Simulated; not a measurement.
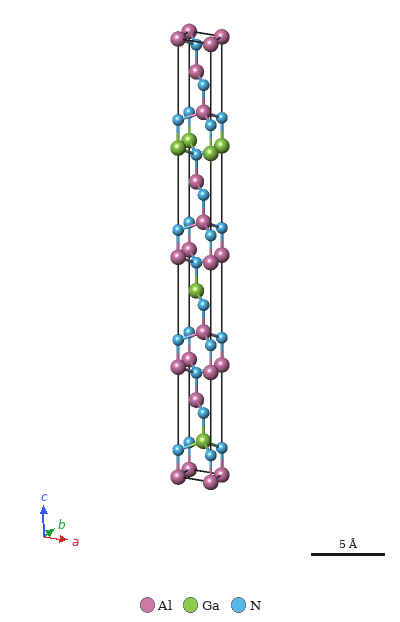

**Figure 1.** The input geometry of run A (ball-and-stick view of the cell 3 times as large as that of the calculation, set on its symmetry axes, seen slightly off an axis). An atom can appear more than once, as a periodic image.

## Al3GaN4: a changed input and its effect

System: Al3GaN4 (R3m, 8 atoms in the cell).
Method of run A: DFT, r2SCAN, plane waves, PAW, no spin polarisation.

The structure was built on a prototype by a generator; it need not be a known phase. The geometry comes from this level: r2SCAN. Text and figures count atoms from 1; the logs count them from 0 in places.

## Input, run A
```yaml
crystal:
  lattice:
    - [1.5563381325, 0.8985522397, 10.1680008922]
    - [-1.5563381325, 0.8985522397, 10.1680008922]
    - [0.0, -1.7971044795, 10.1680008922]
  atoms:
    - { symbol: Al, position: [0.9990649461, -0.0009350539, -0.0009350539] }
    - { symbol: Al, position: [0.2500161066, 0.2500161066, 0.2500161066] }
    - { symbol: Al, position: [0.5008046278, 0.5008046278, 0.5008046278] }
    - { symbol: Ga, position: [0.7501246304, 0.7501246304, 0.7501246304] }
    - { symbol: "N", position: [0.3120928136, 0.3120928136, 0.3120928136] }
    - { symbol: "N", position: [0.5628926851, 0.5628926851, 0.5628926851] }
    - { symbol: "N", position: [0.8142368058, 0.8142368058, 0.8142368058] }
    - { symbol: "N", position: [0.0607673846, 0.0607673846, 0.0607673846] }
kpoints:
  mp_grid: { grid: [8, 8, 8] }
hamiltonian:
  xc: r2scan
scf:
  occupations: { method: fixed }
  n_extra_bands: 6
output:
  forces: true
  stress: true
  eigenvalues: true
```

Command:
```bash
dft run input.yaml --threads 2 --pin off --max-ram 3686MiB --backend cpu --events-out ev --progress --plain --runs-dir out
```

Hardware: 2 threads of Arm Neoverse V1, 24 GiB of memory available, shared host.

## Output, shortened to warnings, some set-up lines, iterations and results (run A)
```
Basis set: ecut = 500 eV, 2167 PW (Γ), FFT grids on a1−a3, a2−a3, a3, exchange–correlation on 96×96×320 points (64 copies of the dense FFT grid, shifted against one another)
Symmetry: 6 space group operations
k-points: 65 of 512 (time reversal used)
Initial density: superposition of atomic densities (neutral atoms: chi_scale 0, normalization atom), corrected by the library's trained network
[...]
SCF iter   1: F=—  HF=-6961.414973 eV  |F-HF|=—  |Δ(HF+E_count)|=         —  Δρ=8.61e-3  dr2=5.71e-2  dr2_τ=5.59e-1  ethr=1.77e-3  ⟨swp⟩=4.7  Hψ=7363  notcnv=0  defer=235
SCF iter   2: F=—  HF=-6961.656679 eV  |F-HF|=—  |Δ(HF+E_count)|=   2.42e-1  Δρ=5.26e-3  dr2=2.11e-2  dr2_τ=3.71e-4  ethr=1.36e-4  ⟨swp⟩=3.0  Hψ=3914  notcnv=0  defer=260
SCF iter   3: F=—  HF=-6961.654199 eV  |F-HF|=—  |Δ(HF+E_count)|=   2.48e-3  Δρ=2.59e-3  dr2=3.10e-3  dr2_τ=3.16e-4  ethr=5.02e-5  ⟨swp⟩=2.0  Hψ=2898  notcnv=0  defer=260
SCF iter   4: F=—  HF=-6961.652909 eV  |F-HF|=—  |Δ(HF+E_count)|=   1.29e-3  Δρ=5.23e-4  dr2=1.63e-4  dr2_τ=3.75e-5  ethr=7.38e-6  ⟨swp⟩=2.0  Hψ=3094  notcnv=0  defer=260
SCF iter   5: F=—  HF=-6961.652925 eV  |F-HF|=—  |Δ(HF+E_count)|=   1.62e-5  Δρ=1.92e-4  dr2=3.36e-5  dr2_τ=2.04e-6  ethr=3.89e-7  ⟨swp⟩=2.9  Hψ=3300  notcnv=0  defer=251
SCF iter   6: F=—  HF=-6961.652929 eV  |F-HF|=—  |Δ(HF+E_count)|=   3.08e-6  Δρ=8.45e-5  dr2=5.59e-6  dr2_τ=1.07e-6  ethr=7.99e-8  ⟨swp⟩=2.0  Hψ=3023  notcnv=0  defer=157
SCF iter   7: F=—  HF=-6961.652928 eV  |F-HF|=—  |Δ(HF+E_count)|=   5.90e-7  Δρ=2.13e-5  dr2=3.43e-7  dr2_τ=2.06e-8  ethr=1.33e-8  ⟨swp⟩=2.0  Hψ=2410  notcnv=0  defer=156
SCF iter   8: F=-6961.652928 eV  HF=-6961.652928 eV  |F-HF|=1.45e-8  |Δ(HF+E_count)|=   3.10e-8  Δρ=7.02e-6  dr2=4.16e-8  dr2_τ=4.01e-9  ethr=2.38e-10  ⟨swp⟩=13.1  Hψ=9720  …
SCF 1 converged in 8 iterations: F = -6961.652928 eV  dr2 = 4.16e-8
SCF converged after 8 iterations
Free energy (F): -6961.652928 eV
Harris-Foulkes:  -6961.652928 eV  (|F-HF|=1.45e-8)
Internal energy: -6961.652928 eV  (E = F + TS)
E sigma→0 (E₀):  -6961.652928 eV
Fermi energy:    7.786253 eV
--- Per-component energies (eV) ---
  E_band       = 6.729845
  E_kinetic    = 728.346102
  E_local      = -3840.748444  (includes V_loc(G=0)·N_el)
  E_nonlocal   = 639.142455
  E_hartree    = 1738.166792
  E_xc         = -418.300253
  E_vxc        = -501.071999  (∫ρ·V_xc dr)
  E_paw        = -3944.357796  (= ΣΔE_a)
  E_vpaw       = -522.310445  (= ΣTr[D̂ρ^β])
  E_aug_tail   = 0.000046  (compensation charges beyond the density's cutoff)
  E_vtau       = 27.044159  (kinetic-family band-sum trace: ∫τ·v_τ [+ j·A + Jᵃ·Aᵃ] dr)
  E_ewald      = -1862.950178
  E_core_change = -0.951652  (= ΣΔE_core)
  E_smearing   = -0.000000  (= −TS)
  E_closure    = -0.000000  (closes the sum)
  Σ components = -6961.652928   (vs F -6961.652928, Δ=0.00e0)
--- Forces (eV/Å), atoms counted from 1 ---
  atom   1  Al     0.00000000     0.00000000    -0.00262506
  atom   2  Al     0.00000000     0.00000000    -0.00082479
  atom   3  Al     0.00000000    -0.00000000     0.00304802
  atom   4  Ga     0.00000000     0.00000000    -0.00052880
  atom   5  N      0.00000000    -0.00000000     0.00088250
  atom   6  N      0.00000000    -0.00000000     0.00152541
  atom   7  N      0.00000000     0.00000000    -0.00014780
  atom   8  N      0.00000000     0.00000000    -0.00095100
  max |Σ_I F_I| component: 3.78e-4 eV/Å
--- Stress (GPa, compression-positive) ---
        0.002225       0.000000       0.000000
        0.000000       0.002225       0.000000
        0.000000       0.000000      -0.001435
  P = ⅓ Tr σ = 0.0010 GPa (0.010 kbar)
```

The input of run B differs as follows (lines with − go, lines with + come):
```diff
-    - [1.5563381325, 0.8985522397, 10.1680008922]
-    - [-1.5563381325, 0.8985522397, 10.1680008922]
-    - [0.0, -1.7971044795, 10.1680008922]
+    - [1.5868623159, 0.9161753852, 10.3674240881]
+    - [-1.5868623159, 0.9161753852, 10.3674240881]
+    - [0.0, -1.8323507705, 10.3674240881]
```

Predict how the results change.

With the same functional and potentials, run B lies 22.6 meV per atom higher. The gap on the mesh goes from 3.55 to 3.24 eV. The pressure goes from 0.00 to −10.76 GPa. The largest force goes from 0.003 to 0.061 eV/Å. The volume per atom goes from 10.66 to 11.30 Å³. The cell is scaled evenly with the atoms at fixed fractional positions, so −ΔP/Δ ln V estimates the bulk modulus midway between the two volumes: about 180 GPa. The number of SCF iterations is the same. The plane waves at Γ go from 2167 to 2263.

## Output, shortened to warnings, some set-up lines, iterations and results (run B)
```
Basis set: ecut = 500 eV, 2263 PW (Γ), FFT grids on a1−a3, a2−a3, a3, exchange–correlation on 96×96×320 points (64 copies of the dense FFT grid, shifted against one another)
Symmetry: 6 space group operations
k-points: 65 of 512 (time reversal used)
Initial density: superposition of atomic densities (neutral atoms: chi_scale 0, normalization atom), corrected by the library's trained network
[...]
SCF iter   1: F=—  HF=-6961.257775 eV  |F-HF|=—  |Δ(HF+E_count)|=         —  Δρ=8.40e-3  dr2=5.41e-2  dr2_τ=4.74e-1  ethr=1.77e-3  ⟨swp⟩=4.8  Hψ=7276  notcnv=0  defer=229
SCF iter   2: F=—  HF=-6961.476035 eV  |F-HF|=—  |Δ(HF+E_count)|=   2.18e-1  Δρ=5.08e-3  dr2=2.01e-2  dr2_τ=3.63e-4  ethr=1.29e-4  ⟨swp⟩=3.0  Hψ=3900  notcnv=0  defer=260
SCF iter   3: F=—  HF=-6961.473769 eV  |F-HF|=—  |Δ(HF+E_count)|=   2.27e-3  Δρ=2.47e-3  dr2=2.93e-3  dr2_τ=2.83e-4  ethr=4.78e-5  ⟨swp⟩=2.0  Hψ=2901  notcnv=0  defer=260
SCF iter   4: F=—  HF=-6961.472495 eV  |F-HF|=—  |Δ(HF+E_count)|=   1.27e-3  Δρ=4.57e-4  dr2=1.38e-4  dr2_τ=3.89e-5  ethr=6.99e-6  ⟨swp⟩=2.0  Hψ=3110  notcnv=0  defer=260
SCF iter   5: F=—  HF=-6961.472514 eV  |F-HF|=—  |Δ(HF+E_count)|=   1.84e-5  Δρ=1.73e-4  dr2=2.81e-5  dr2_τ=1.76e-6  ethr=3.28e-7  ⟨swp⟩=2.0  Hψ=2671  notcnv=0  defer=240
SCF iter   6: F=—  HF=-6961.472516 eV  |F-HF|=—  |Δ(HF+E_count)|=   2.77e-6  Δρ=8.39e-5  dr2=6.27e-6  dr2_τ=1.12e-6  ethr=6.69e-8  ⟨swp⟩=2.0  Hψ=3008  notcnv=0  defer=154
SCF iter   7: F=—  HF=-6961.472516 eV  |F-HF|=—  |Δ(HF+E_count)|=   8.72e-7  Δρ=1.96e-5  dr2=3.05e-7  dr2_τ=1.57e-8  ethr=1.49e-8  ⟨swp⟩=2.0  Hψ=2409  notcnv=0  defer=156
SCF iter   8: F=-6961.472516 eV  HF=-6961.472516 eV  |F-HF|=1.78e-8  |Δ(HF+E_count)|=   5.01e-8  Δρ=6.85e-6  dr2=4.44e-8  dr2_τ=3.93e-9  ethr=2.38e-10  ⟨swp⟩=12.6  Hψ=9499  …
SCF 1 converged in 8 iterations: F = -6961.472516 eV  dr2 = 4.44e-8
SCF converged after 8 iterations
Free energy (F): -6961.472516 eV
Harris-Foulkes:  -6961.472516 eV  (|F-HF|=1.78e-8)
Internal energy: -6961.472516 eV  (E = F + TS)
E sigma→0 (E₀):  -6961.472516 eV
Fermi energy:    7.079007 eV
--- Per-component energies (eV) ---
  E_band       = -17.477008
  E_kinetic    = 718.162251
  E_local      = -3879.422611  (includes V_loc(G=0)·N_el)
  E_nonlocal   = 637.350124
  E_hartree    = 1748.828938
  E_xc         = -414.987408
  E_vxc        = -496.671207  (∫ρ·V_xc dr)
  E_paw        = -3943.336899  (= ΣΔE_a)
  E_vpaw       = -521.509050  (= ΣTr[D̂ρ^β])
  E_aug_tail   = 0.000032  (compensation charges beyond the density's cutoff)
  E_vtau       = 26.961044  (kinetic-family band-sum trace: ∫τ·v_τ [+ j·A + Jᵃ·Aᵃ] dr)
  E_ewald      = -1827.115290
  E_core_change = -0.951652  (= ΣΔE_core)
  E_smearing   = -0.000000  (= −TS)
  E_closure    = -0.000000  (closes the sum)
  Σ components = -6961.472516   (vs F -6961.472516, Δ=0.00e0)
--- Forces (eV/Å), atoms counted from 1 ---
  atom   1  Al    -0.00000000    -0.00000000     0.02894867
  atom   2  Al    -0.00000000    -0.00000000     0.01661458
  atom   3  Al    -0.00000000    -0.00000000     0.00628689
  atom   4  Ga    -0.00000000     0.00000000    -0.06133353
  atom   5  N      0.00000000     0.00000000    -0.02173712
  atom   6  N      0.00000000     0.00000000    -0.01466230
  atom   7  N      0.00000000    -0.00000000     0.01598943
  atom   8  N      0.00000000    -0.00000000     0.03049218
  max |Σ_I F_I| component: 5.99e-4 eV/Å
--- Stress (GPa, compression-positive) ---
      -10.770366       0.000000      -0.000000
        0.000000     -10.770366      -0.000000
        0.000000      -0.000000     -10.740354
  P = ⅓ Tr σ = -10.7604 GPa (-107.604 kbar)
```

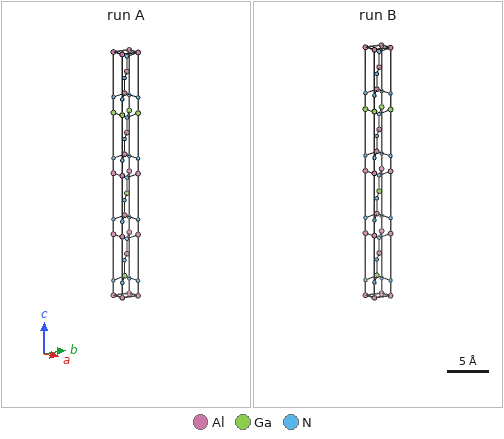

**Figure 2.** The two input geometries at one scale (ball-and-stick view of the cell 3 times as large as that of the calculation, set on its symmetry axes, seen slightly off an axis). No atom moves by more than 0.005 Å relative to the cell. The drawn cell changes as follows: a = b 3.113 → 3.174 Å (+2.0 %), c 30.504 → 31.102 Å (+2.0 %); the volume changes by +6.0 %. Among the contacts that change: Ga–N 1.956 → 1.994 Å, Ga–N 1.926 → 1.964 Å, Al–N 1.902 → 1.940 Å, Al–N 1.882 → 1.919 Å.

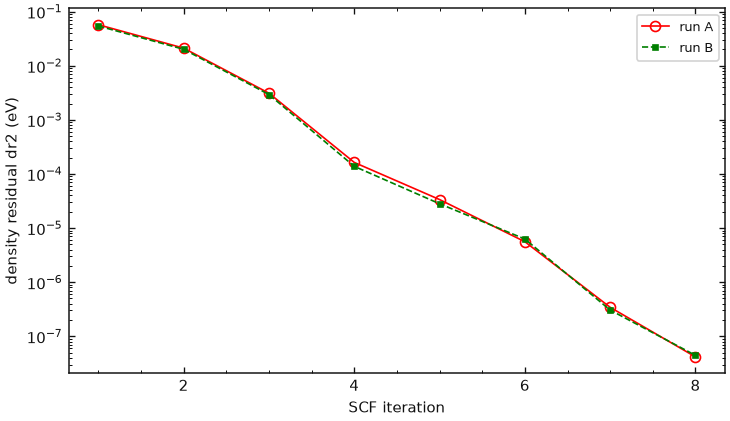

**Figure 3.** Convergence of the two runs: density residual dr2 against the SCF iteration. Run A takes 8 iterations in all, and run B takes 8.

## The two runs side by side

| quantity | run A | run B |
| --- | --- | --- |
| outcome | converged | converged |
| free energy per atom (eV) | −870.2066 | −870.1841 |
| gap on the mesh (eV) | 3.55 | 3.24 |
| pressure (GPa) | 0.00 | −10.76 |
| volume per atom (Å³) | 10.66 | 11.30 |
| largest force (eV/Å) | 0.003 | 0.061 |
| SCF iterations | 8 | 8 |
| irreducible k-points | 65 | 65 |
| plane waves at Γ | 2167 | 2263 |
| wall time (shared host) | 19 s | 19 s |

For run B: The cell is under a tension of 10.8 GPa at this level, so it is not at its volume of zero pressure.
